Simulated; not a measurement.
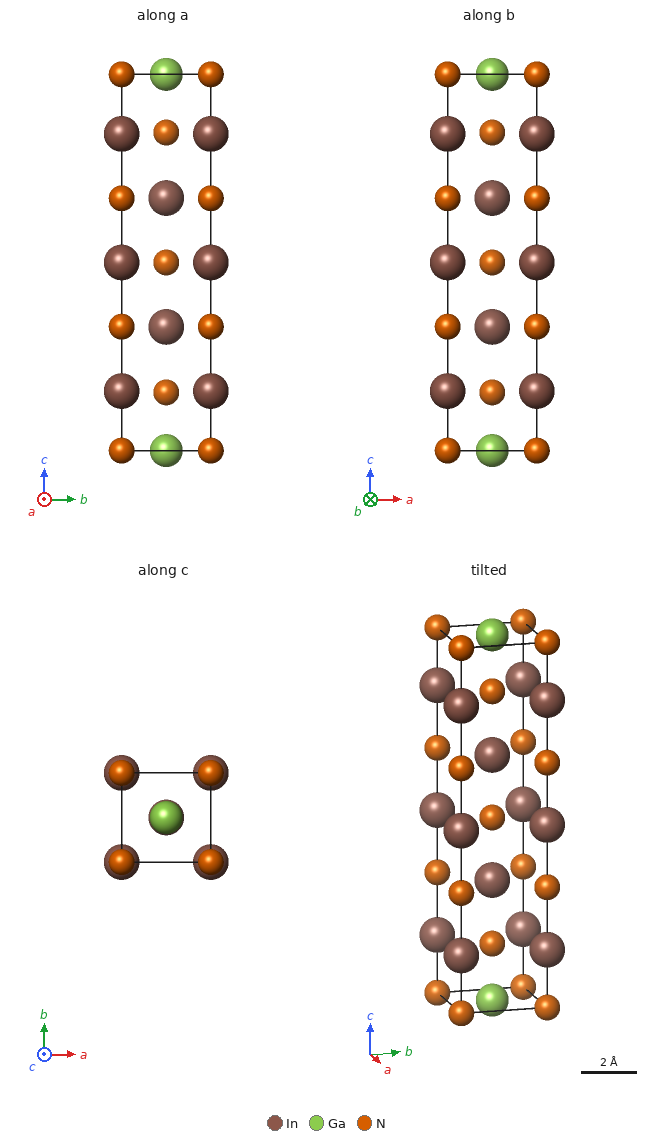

A spheres-only picture of a crystal structure, seen along the a axis, along the b axis, along the c axis and slightly off an axis. The conventional unit cell is drawn as a box.

Lattice parameters: a = 3.294 Å, b = 3.294 Å, c = 13.897 Å, α = 90.00°, β = 90.00°, γ = 90.00°. Put a along x and b in the xy plane.

Q: From the views, write a POSCAR file, with free fractional coordinates to two decimals.

A:
```
In Ga N
1.0
     3.294    0.000    0.000
     0.000    3.294    0.000
     0.000    0.000   13.897
In Ga N
5 1 6
Direct
  0.00 0.00 0.84
  0.00 0.00 0.16
  0.50 0.50 0.33
  0.00 0.00 0.50
  0.50 0.50 0.67
  0.50 0.50 0.00
  0.00 0.00 0.67
  0.50 0.50 0.85
  0.00 0.00 0.00
  0.50 0.50 0.15
  0.00 0.00 0.33
  0.50 0.50 0.50
```

The initial geometry was a structure type filled with these elements by a generator (whether the compound takes this form wasn't checked). The structure drawn was relaxed with DFT PBE, scalar-relativistic, plane waves, PAW.

The PBE cell relaxation behind this (12 atoms in its input) took 5.4 min (wall time) on one thread of Intel Xeon at 2.5 GHz (Skylake/Cascade Lake), with a peak memory of 0.86 GiB. The host was shared, and the program was a development build.
